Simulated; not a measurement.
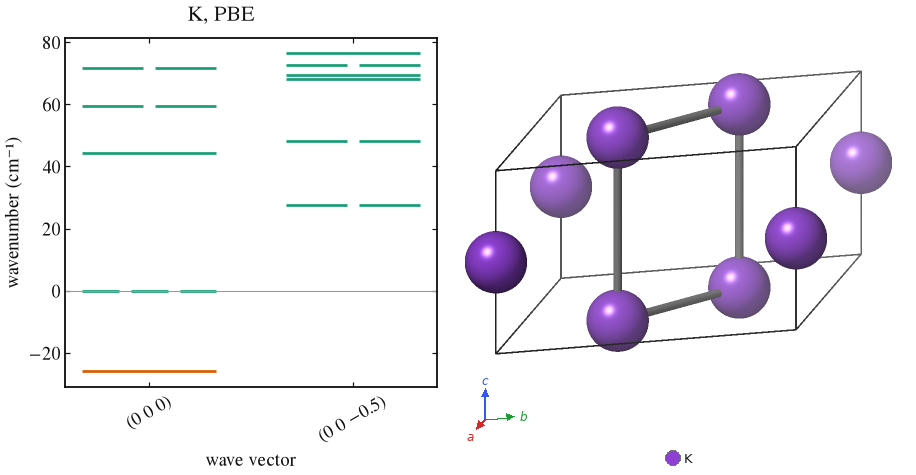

Calculation: harmonic phonon frequencies at the irreducible points of a q mesh with atoms at rest in the given cell, q in fractions of the reciprocal cell vectors, no long-range term at q = 0, imaginary frequencies are negative, the first points where there are many; plane waves with PAW datasets. Level: PBE, no spin polarisation.

| setting | value |
| --- | --- |
| wave cutoff | 420 eV |
| k mesh | 6×6×10 |
| occupations | Fermi–Dirac |
| smearing width | 0.15 eV |
| pressure | 0 GPa |
| phonon method | linear response |
| q mesh | 1×1×2 |

The given structure:
```yaml
crystal:
  lattice:
    - [7.56765, 0.00000, 0.00000]
    - [-3.78383, 6.55378, 0.00000]
    - [0.00000, 0.00000, 4.52593]
  atoms:
    - { symbol: K, position: [0.00000, 0.00000, 0.50000] }
    - { symbol: K, position: [0.33333, 0.66667, 0.00000] }
    - { symbol: K, position: [0.66667, 0.33333, 0.00000] }
```

Figure. Phonon frequencies at several wave vectors (in fractions of the reciprocal vectors of the given cell) for K, space group P6/mmm (No. 191). Imaginary frequencies are drawn as negative. The cell is drawn beside the plot.

Imaginary modes appear at (0 0 0), the softest at 25.8i cm⁻¹, so the structure is dynamically unstable. The highest mode among the wave vectors computed lies at 76.4 cm⁻¹, at (0 0 −0.5).

Note: levels loosely converged; metal sensitive to the k mesh; vibrations at or below zero.

The PBE phonon run behind this needed 8.5 min of wall time on one thread of Arm Neoverse N1, with a peak memory of 1.2 GiB. Launch command: `dft run input.yaml --threads 1 --pin off --max-ram 2560MiB --backend cpu --events-out ev --progress --plain --runs-dir out`. The host was shared, and the program was a development build.
